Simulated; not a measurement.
Wannier-function calculation of AlP

- system: AlP (P6₃/mmc, 4 atoms in the cell)
- method: maximally localised Wannier functions of PBE bands, plane waves, PAW, no spin polarisation

The structure was built on a prototype by a generator. The geometry comes from this level: r2SCAN. It belongs to a series of runs on one base structure; here: anion s p. Figures and captions count atoms from 1; the log counts them from 0 in places.

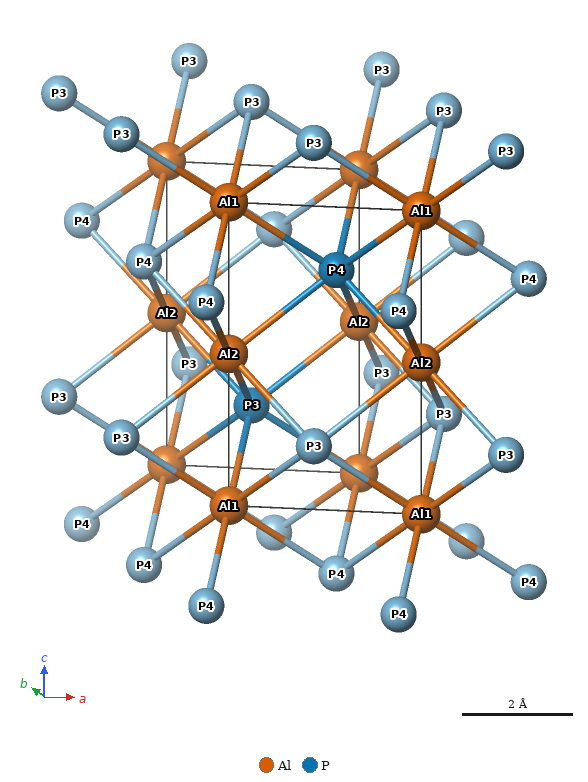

Figure 1. The structure as given in the input (ball-and-stick view of the cell of the calculation, seen slightly off an axis; neighbours outside the cell are drawn fainter; atoms are numbered from 1 in the order of the input). An atom can appear more than once, as a periodic image. Near neighbours in the periodic cell (some may lie outside the picture): Al has 6 P at 2.52 Å; P has 6 Al at 2.52 Å.

Input file
```yaml
crystal:
  lattice:
    - [3.5985835822, 0.0, 0.0]
    - [-1.7992917911, 3.1164647999, 0.0]
    - [0.0, 0.0, 5.7012315952]
  atoms:
    - { symbol: Al, position: [0.0, 0.0, 0.0] }
    - { symbol: Al, position: [0.0, 0.0, 0.5] }
    - { symbol: P, position: [0.3333333333, 0.6666666667, 0.25] }
    - { symbol: P, position: [0.6666666667, 0.3333333333, 0.75] }
kpoints:
  mp_grid: { grid: [6, 6, 4] }
  band_path:
    path:
      - [[0.0, 0.0, 0.0], [0.5, 8.392905092003e-17, 1.400362300361e-34], [0.3333333333333, 0.3333333333333, 9.335748669074e-35], [0.0, 0.0, 0.0], [-2.235158260562e-51, 1.117579130281e-51, 0.5], [0.5, 8.392905092003e-17, 0.5], [0.3333333333333, 0.3333333333333, 0.5], [-2.235158260562e-51, 1.117579130281e-51, 0.5]]
      - [[0.5, 8.392905092003e-17, 0.5], [0.5, 8.392905092003e-17, 1.400362300361e-34]]
      - [[0.3333333333333, 0.3333333333333, 0.5], [0.3333333333333, 0.3333333333333, 9.335748669074e-35]]
    npoints: 10
hamiltonian:
  xc: pbe
scf:
  occupations: { method: fermi_dirac, width: 0.02 }
  n_extra_bands: 6
output:
  forces: false
  stress: false
  eigenvalues: true
  wannier:
    kmesh: [12, 12, 4]
    projections: [{ species: P, l: s, shell: 3 }, { species: P, l: p, shell: 3 }]
    minimise: true
    write_hr: true
    conv_tol: 1.0e-08
    max_iter: 3000
  write_density: true
  write_potential: true
  elf: true
  volumetric_format: npy
```

File wannier.win
```
! dft wannier90 interface
! projections by site (counted from 0) and shell: 2 3S, 3 3S, 2 3P, 3 3P
! states of the run's bands (counted from 1): 1-8
! their least projectability: 0.6556
num_bands = 8
num_wann  = 8
num_iter  = 2000
conv_tol = 1e-8
conv_window = 5
guiding_centres = true
shell_list = 2 1
write_hr = true

begin unit_cell_cart
Ang
        3.598583582242258                      0.0                      0.0
       -1.799291791121129        3.116464799863403                      0.0
                      0.0                      0.0             5.7012315952
end unit_cell_cart

begin atoms_frac
Al                       0.0                      0.0                      0.0
Al                       0.0                      0.0                      0.5
P         0.3333333333333333       0.6666666666666667                     0.25
P         0.6666666666666667       0.3333333333333333                     0.75
end atoms_frac

mp_grid = 12 12 4
```

Hardware: 4 threads of Arm Neoverse V1, 24 GiB of memory available, shared host.

Run as:
```bash
dft run input.yaml --threads 4 --pin off --max-ram 3686MiB --backend cpu --events-out ev --progress --plain --runs-dir out
```

Log
```
scf.n_extra_bands = 6 over 8 filled bands (N_el = 16.0): the run solves 14 bands
Engine: dft, aarch64-unknown-linux-gnu
Pseudopotentials: kind: paw
Pseudopotential: Al, paw, valence charge 3, recommended cutoff 420 eV (normal), Al.paw
Pseudopotential: P, paw, valence charge 5, recommended cutoff 420 eV (normal), P.paw
Functional definition: PBE
  parameter kappa = 0.804
  parameter beta = 0.06672455060314922
  exchange = pbe_x(kappa = kappa, mu = beta*pi^2/3)
  correlation = pbe_c(beta = beta)
Crystal: 4 atoms, lattice volume = 63.939 Å³
Basis set: ecut = 420 eV, 1231 PW (Γ)
Bands: 14, of which v1, the nominal top of the filled ones, is band 8 counted from 1 (7 counted from 0)
Symmetry: 24 space group operations
Space group: P63/mmc (ITA 194), of the structure as read, at distance tolerance 4.0e-5 Å
k-points: 21 of 144
Non-local potential: Al, projectors of the file, l = 0: 2, l = 1: 2, l = 2: 1
Non-local potential: P, projectors of the file, l = 0: 2, l = 1: 2, l = 2: 2
PAW form: soft (Blöchl's): semilocal exchange-correlation on the pseudo side does not see the compensation charge
PAW one-centre angular grid: Al, 110 points (default); XC on 64 Gauss nodes
PAW one-centre angular grid: P, 110 points (default); XC on 64 Gauss nodes
Initial density: superposition of atomic densities (neutral atoms: chi_scale 0, normalization atom), corrected by the library's trained network
Initial wavefunctions: pseudopotential atomic-orbital guess
Functional: x = pbe(κ = 0.804, μ = 0.2195149727645171), c = pbe(β = 0.06672455060314922)
SCF iter   1: F=—  HF=-2587.858769 eV  |F-HF|=—  |Δ(HF+E_count)|=         —  Δρ=3.12e-3  dr2=4.70e-3  ethr=1.77e-3  ⟨swp⟩=7.9  Hψ=2239  notcnv=0
preconditioner: auto → none  [insulator: Δε(μ)=0.227 eV  Ē_g=9.542 eV  σ=0.020 eV  W_gap=0.92  n_scr=8 (ndim 8)  ℏωp=18.6 eV  f_vac=0.000  D(μ)=0.64/eV (n_scr^D=2)  ε∞_Penn≈4.8]
SCF iter   2: F=—  HF=-2587.858028 eV  |F-HF|=—  |Δ(HF+E_count)|=   7.41e-4  Δρ=1.36e-3  dr2=7.74e-4  ethr=2.94e-5  ⟨swp⟩=2.5  Hψ=640  notcnv=0  defer=23
SCF iter   3: F=—  HF=-2587.858056 eV  |F-HF|=—  |Δ(HF+E_count)|=   2.87e-5  Δρ=2.55e-4  dr2=6.42e-5  ethr=4.84e-6  ⟨swp⟩=2.8  Hψ=441  notcnv=0  defer=23
SCF iter   4: F=—  HF=-2587.858037 eV  |F-HF|=—  |Δ(HF+E_count)|=   1.96e-5  Δρ=8.37e-5  dr2=2.56e-6  ethr=4.01e-7  ⟨swp⟩=2.2  Hψ=400  notcnv=0  defer=23
SCF iter   5: F=—  HF=-2587.858039 eV  |F-HF|=—  |Δ(HF+E_count)|=   2.11e-6  Δρ=1.97e-5  dr2=4.09e-7  ethr=1.60e-8  ⟨swp⟩=2.3  Hψ=433  notcnv=0  defer=23
SCF iter   6: F=-2587.858039 eV  HF=-2587.858039 eV  |F-HF|=1.32e-9  |Δ(HF+E_count)|=   1.19e-7  Δρ=1.55e-6  dr2=2.37e-9  ethr=6.25e-10  ⟨swp⟩=6.7  Hψ=1110  notcnv=0
SCF 1 converged in 6 iterations: F = -2587.858039 eV  dr2 = 2.37e-9
  greatest PAW one-centre occupation: 0.787 electrons in one spin orbital (limit 2), on the P atom at site 3 (counted from 0), in its partial waves of l = 0
```

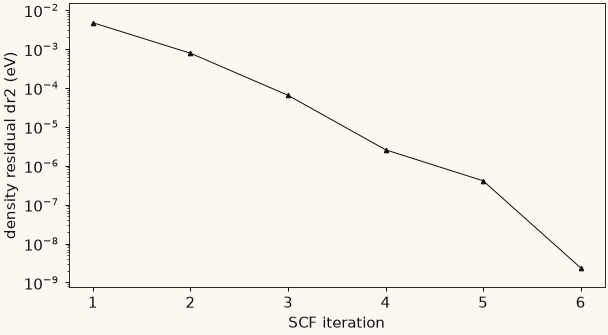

Figure 2. Convergence of the self-consistent field: density residual dr2 against the SCF iteration. The residual falls at every step.

```
NSCF: frozen V_eff on 93 k-points
NSCF: frozen V_eff on 61 k-points
WARN: eigensolver did not converge in 7 slots of this pass, the one above among them; of largest residual over every band (k=47): 1 band(s) unlocked (lowest unlocked band 13, counted from 0; max residual 9.47e-4 eV among the unlocked bands, 9.47e-4 eV over every band); of lowest unlocked band (k=0): band 13
the Wannier pass solved 61 of the 576 points of its mesh, and has the states at the others by symmetry: states obtained by the crystal's operations at points that were solved too leave a residual of 2.32e-13 eV (read by the count's bands and the next), within 6.67e-6 eV
SCF converged after 6 iterations
Free energy (F): -2587.858039 eV
Harris-Foulkes:  -2587.858039 eV  (|F-HF|=1.32e-9)
Internal energy: -2587.857001 eV  (E = F + TS)
E sigma→0 (E₀):  -2587.857520 eV
Entropy (-TS):   -0.001038 eV (-0.259 meV/atom)
Fermi energy:    8.533761 eV
--- Per-component energies (eV) ---
  E_band       = 49.643474
  E_kinetic    = 191.636267
  E_local      = -78.461471  (includes V_loc(G=0)·N_el)
  E_nonlocal   = 87.329837
  E_hartree    = 27.143202
  E_xc         = -205.055706
  E_vxc        = -183.026940  (∫ρ·V_xc dr)
  E_paw        = -2073.143174  (= ΣΔE_a)
  E_vpaw       = -22.120402  (= ΣTr[D̂ρ^β])
  E_aug_tail   = 0.000002  (compensation charges beyond the density's cutoff)
  E_ewald      = -537.305958
  E_smearing   = -0.001038  (= −TS)
  E_closure    = -0.000000  (closes the sum)
  Σ components = -2587.858039   (vs F -2587.858039, Δ=0.00e0)
--- Band table (eV; the first three rows and the last of 21) ---
  k-point 0: bands = ["-5.0036", "-2.1527", "0.9736", "7.7371", "7.7371", "7.9992", "7.9992", "9.0065", "10.9652", "11.2009", "13.4728", "13.4728", "13.7187", "14.4044"]
  k-point 1: bands = ["-4.7548", "-2.9379", "2.2086", "7.2950", "7.8174", "7.8174", "8.0101", "8.0101", "11.1512", "11.2462", "12.7738", "12.7738", "13.0338", "13.0338"]
  k-point 2: bands = ["-4.0290", "-4.0290", "4.6077", "4.6077", "7.9618", "7.9618", "7.9618", "7.9618", "11.2730", "11.2730", "12.4279", "12.4279", "12.4279", "12.4279"]
  k-point 20: bands = ["-1.4906", "-1.4906", "1.8578", "1.8578", "2.9514", "2.9514", "7.8850", "7.8850", "10.9804", "10.9804", "11.4421", "11.4421", "15.3071", "15.3071"]
Wannier search: line search 1 of at most 3000: gauge-dependent spread (as the search counts it) 6.3718512 Å², largest recent change 1.2e0 Å² and fall left 4.2e-3 Å² against conv_tol 1.0e-8 Å², 0 stops escaped
```

File rho_z.tsv
```
# z_ang	rho[e/angstrom^3]
# format = dft-planar-average/11
# lattice	3.598583582	0.000000000	0.000000000
# lattice	-1.799291791	3.116464800	0.000000000
# lattice	0.000000000	0.000000000	5.701231595
# sites	4
# site	13	0.000000000	0.000000000	0.000000000
# site	13	0.000000000	0.000000000	2.850615798
# site	15	-0.000000000	2.077643200	1.425307899
# site	15	1.799291791	1.038821600	4.275923696
0.000000	1.539729e-1
0.142531	1.596250e-1
0.285062	1.762549e-1
0.427592	2.028879e-1
0.570123	2.367442e-1
0.712654	2.715175e-1
0.855185	2.983369e-1
0.997716	3.109015e-1
1.140246	3.108581e-1
1.282777	3.062702e-1
1.425308	3.040431e-1
1.567839	3.062702e-1
1.710369	3.108581e-1
1.852900	3.109015e-1
1.995431	2.983369e-1
2.137962	2.715175e-1
2.280493	2.367442e-1
2.423023	2.028879e-1
2.565554	1.762549e-1
2.708085	1.596250e-1
2.850616	1.539729e-1
2.993147	1.596250e-1
3.135677	1.762549e-1
3.278208	2.028879e-1
3.420739	2.367442e-1
3.563270	2.715175e-1
3.705801	2.983369e-1
3.848331	3.109015e-1
3.990862	3.108581e-1
4.133393	3.062702e-1
4.275924	3.040431e-1
4.418454	3.062702e-1
4.560985	3.108581e-1
4.703516	3.109015e-1
4.846047	2.983369e-1
4.988578	2.715175e-1
5.131108	2.367442e-1
5.273639	2.028879e-1
5.416170	1.762549e-1
5.558701	1.596250e-1
```

File v_z.tsv
```
# z_ang	v_es[eV]	v_tot[eV]
# format = dft-planar-average/11
# xc	pbe
# density_cutoff_ev	1680
# datasets	Al=:simpson_from_first_knot:soft	P=:simpson_from_first_knot:soft
# lattice	3.598583582	0.000000000	0.000000000
# lattice	-1.799291791	3.116464800	0.000000000
# lattice	0.000000000	0.000000000	5.701231595
# sites	4
# site	13	0.000000000	0.000000000	0.000000000
# site	13	0.000000000	0.000000000	2.850615798
# site	15	-0.000000000	2.077643200	1.425307899
# site	15	1.799291791	1.038821600	4.275923696
0.000000	4.630566e0	-5.391706e0
0.142531	4.593100e0	-5.430390e0
0.285062	4.480497e0	-5.537289e0
0.427592	4.337830e0	-5.656306e0
0.570123	4.198082e0	-5.808945e0
0.712654	3.834590e0	-6.344617e0
0.855185	2.982167e0	-7.457523e0
0.997716	1.695252e0	-8.968764e0
1.140246	3.733050e-1	-1.051285e1
1.282777	-5.434376e-1	-1.161299e1
1.425308	-8.603601e-1	-1.199757e1
1.567839	-5.434376e-1	-1.161299e1
1.710369	3.733050e-1	-1.051285e1
1.852900	1.695252e0	-8.968764e0
1.995431	2.982167e0	-7.457523e0
2.137962	3.834590e0	-6.344617e0
2.280493	4.198082e0	-5.808945e0
2.423023	4.337830e0	-5.656306e0
2.565554	4.480497e0	-5.537289e0
2.708085	4.593100e0	-5.430390e0
2.850616	4.630566e0	-5.391706e0
2.993147	4.593100e0	-5.430390e0
3.135677	4.480497e0	-5.537289e0
3.278208	4.337830e0	-5.656306e0
3.420739	4.198082e0	-5.808945e0
3.563270	3.834590e0	-6.344617e0
3.705801	2.982167e0	-7.457523e0
3.848331	1.695252e0	-8.968764e0
3.990862	3.733050e-1	-1.051285e1
4.133393	-5.434376e-1	-1.161299e1
4.275924	-8.603601e-1	-1.199757e1
4.418454	-5.434376e-1	-1.161299e1
4.560985	3.733050e-1	-1.051285e1
4.703516	1.695252e0	-8.968764e0
4.846047	2.982167e0	-7.457523e0
4.988578	3.834590e0	-6.344617e0
5.131108	4.198082e0	-5.808945e0
5.273639	4.337830e0	-5.656306e0
5.416170	4.480497e0	-5.537289e0
5.558701	4.593100e0	-5.430390e0
```

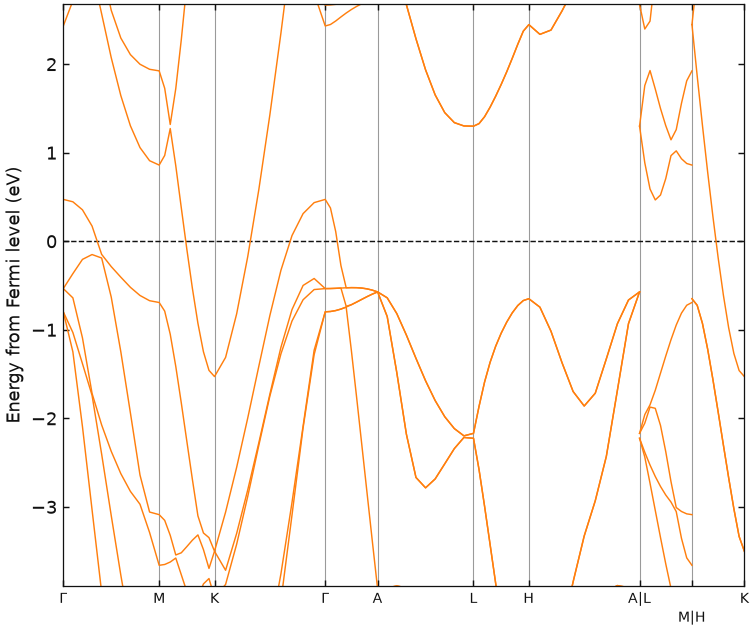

Figure 3. Band structure along Γ–M–K–Γ–A–L–H–A|L–M|H–K, with energies from the Fermi level. Bands cross the Fermi level: a metal at this level of theory.

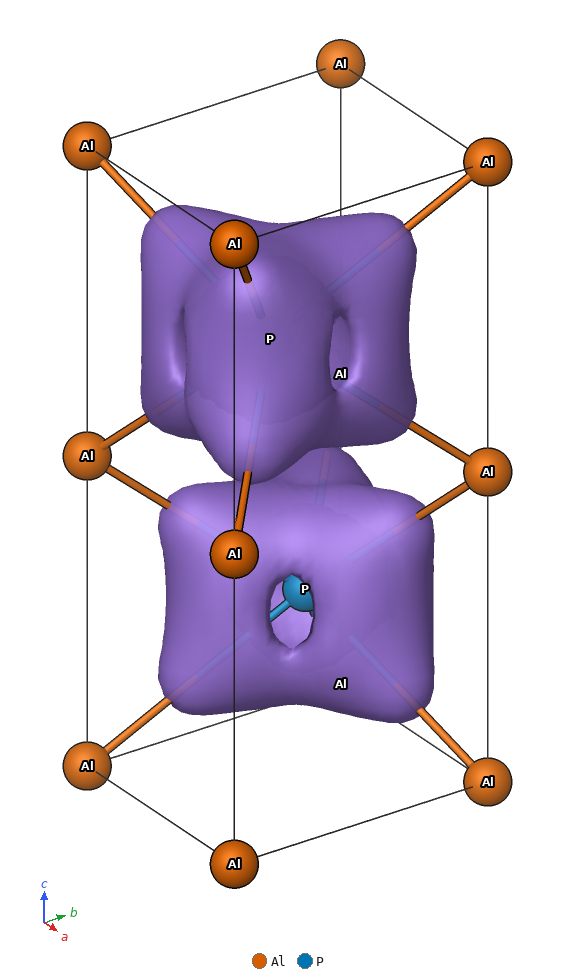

Figure 4. Isosurface of the electron localisation function at 0.75 (purple), seen slightly off an axis. Only the valence region is drawn (cores and ρ < 0.01 e/Å³ removed). Sticks mark near contacts. The outline is the cell set on symmetry axes. Values along some short contacts: Al–P (2.52 Å): the ELF is about 0.85 at the midpoint. The plotted fields are those of the smooth pseudo-waves, so they aren't physical inside the PAW spheres.

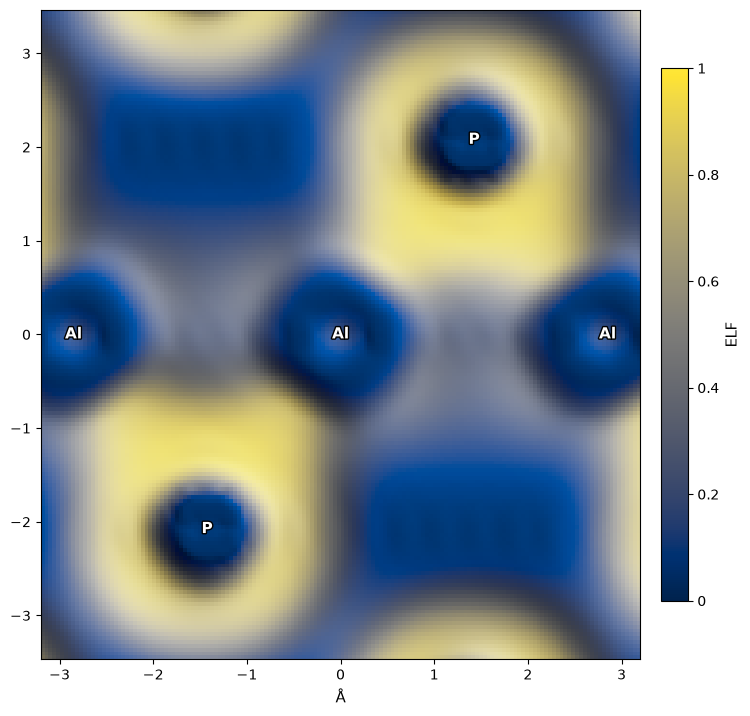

Figure 5. ELF on the (110) plane of the conventional cell. Al–P (2.52 Å): the ELF is about 0.85 at the midpoint.

Summary

```csv
quantity,value
outcome,converged
space group (tolerance 0.01 Å),P6₃/mmc (194)
electrons treated,16
free energy,−2587.8580 eV
total spread of the Wannier functions,19.664 Å²
Fermi energy,8.534 eV
band gap,none (metallic)
wall time,3.1 s (CPU time 10 s)
peak memory,0.39 GiB
```

Remarks

The program warns: the eigensolver left some states unconverged.
